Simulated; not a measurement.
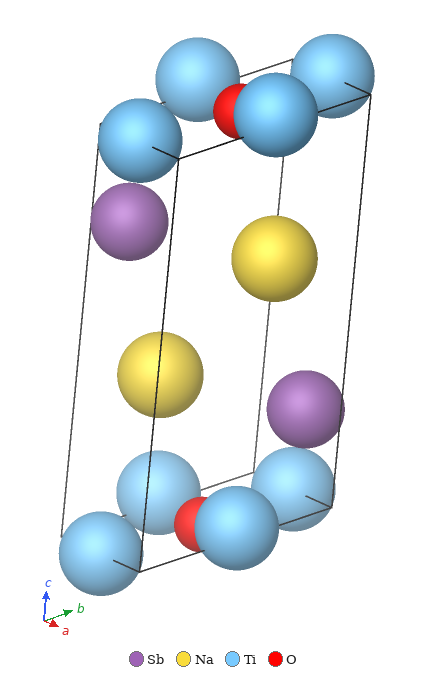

A spheres-only rendering, viewed slightly off an axis. The frame is the simulation cell; atoms at its boundary are shown with their periodic copies.

```xyz
7
Lattice="0.0002 4.1801 -0.0003 4.1800 0.0002 0.0006 2.0890 2.0909 -8.3307" Properties=species:S:1:pos:R:3 pbc="T T T"
Sb    2.2175    2.0275   -6.2280
Sb    4.1885    4.0156   -2.0229
Na    2.0592    2.1459   -3.1010
Na    4.2261    4.2101   -5.1927
Ti    2.1451    4.0642   -8.3093
Ti    2.2114    4.0568   -0.1856
O     4.2909    4.1405   -8.2379
```

The numbers come from an electronic-structure code, DFT, PAW plane waves, r2SCAN, using a cutoff energy of 500 eV, a 5×5×2 sampling of the Brillouin zone, Fermi-Dirac smearing of 0.1 eV, collinear spins. The state is ferromagnetic.

**What net charge does each kind of atom have (Bader)?**

Na +0.82 e; Ti +1.43 e; Sb -1.59 to -1.49 e; O -1.41 e.

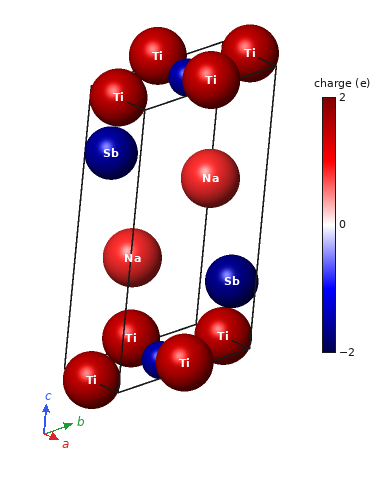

The atoms coloured by those charges.

Origin: a known structure type with the cell strained and the atoms shaken on purpose; unrelaxed. The program was used for an electronic-structure calculation on it.

At this level of theory the cell isn't at rest (force components up to 1.7 eV/Å), so its distances can differ from those at equilibrium, the more so the softer the solid, and its magnetic state may change on relaxation.

The run behind this (7 atoms in its input) took 3 min on one thread (processor not recorded). The program was a development build.
